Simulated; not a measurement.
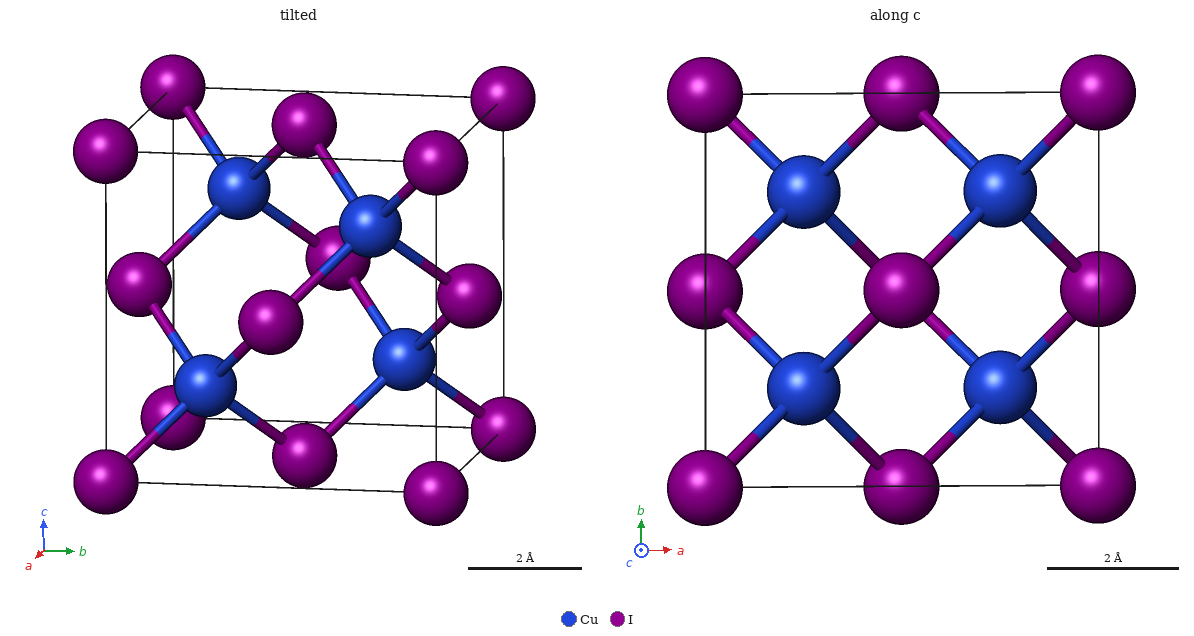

The image is a ball-and-stick drawing of a crystal, viewed slightly off an axis and along the c axis. One drawn cell (a repeat of the simulation cell) is outlined, and atoms on its boundary appear in each equivalent place.

CuI, a = 6.012 Å, b = 6.012 Å, c = 6.012 Å, α = 89.66°, β = 89.66°, γ = 89.66°. Strictly the space group is R3m (No. 160, within 0.01 Å). It is a distorted form of a face-centred cubic structure, space group F-43m (No. 216) within 0.25 Å: zinc blende (sphalerite type). The initial geometry was a structure type filled with these elements by a generator (whether the compound takes this form wasn't checked). The cell was then strained or its atoms displaced on purpose. It went into a calculation with the program.

This one geometry was computed with an electronic-structure code (DFT, plane waves, PAW) at three levels of theory: r2SCAN, HSE06 and PBE. It was relaxed with r2SCAN and then strained.

Question: How does the band gap change with the level of theory?

Answer: PBE: a gap of 1.18 eV, direct; r2SCAN: a gap of 1.68 eV, direct; HSE06: a gap of 2.68 eV, direct.

Question: Collect the results in a table.

Answer:
| level | cutoff (eV) | k-mesh of the run's cell | gap (eV) | pressure (GPa) |
| --- | --- | --- | --- | --- |
| r2SCAN | 500 | 8×8×8 | 1.68 | 0.2 |
| HSE06 | 420 | 6×6×6 | 2.68 | 1.7 |
| PBE | 420 | 8×8×8 | 1.18 | 1.4 |

Gaps are taken on the k-mesh, the band path or extra points of each run.

Wall time of the runs with 2 atoms in the input: PBE single point, 2.1 s; r2SCAN single point, 6 s; HSE06 single point, 47 s. They ran on 4 threads of Arm Neoverse V2. Launch command: `dft run input.yaml --threads 4 --pin off --max-ram 4608MiB --backend cpu --events-out ev --progress --plain --runs-dir out`. This isn't a like-for-like benchmark. The hosts were shared, so the times are rough. The program was a development build.
